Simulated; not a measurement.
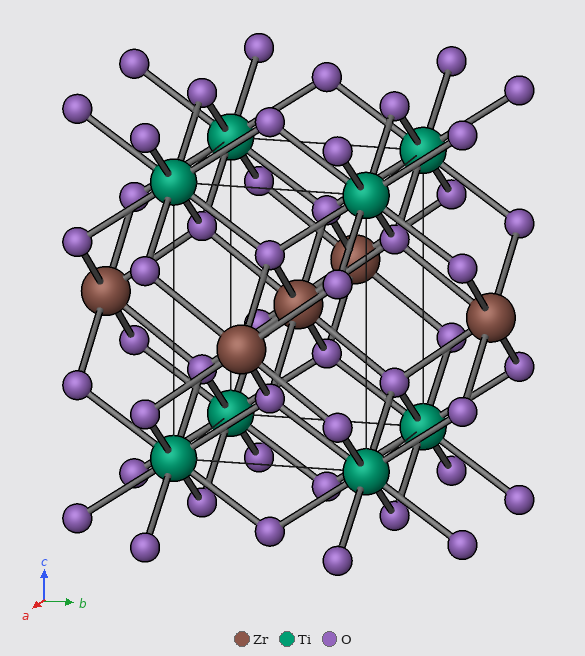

Ball-and-stick drawing of the structure, looking slightly off an axis. Atoms at the boundary of the conventional unit cell (the box) are drawn once for each face, edge or corner they touch. The first bonded neighbours in the surrounding cells are also shown.

ZrTiO4, space group P4/mmm (No. 123), a = 3.52 Å, b = 3.52 Å, c = 4.99 Å, α = 90.00°, β = 90.00°, γ = 90.00°.

Computed with DFT PBE, scalar-relativistic, plane waves, PAW. Settings: an energy cutoff of 420 eV, 8×8×6 k-mesh, Gaussian smearing of 0.02 eV, no spin polarisation.

Does the calculation give a band gap?

Answer. A semiconductor at this level, with a gap of 1.37 eV on the k-mesh (the true edges may lie between mesh points, so the gap can be somewhat smaller).

The structure comes from a structure type filled with these elements by a generator (whether the compound takes this form wasn't checked). Earlier steps of the study may have refined or changed the cell and positions. It went into a calculation with the program.

Cost: the run behind this (6 atoms in its input, 2 SCF iterations) needed 5.9 s of wall time on one thread of Intel Xeon Platinum 8259CL (Skylake/Cascade Lake), with a peak memory of 0.43 GiB. The host was shared, so the time is rough. The program was a development build.
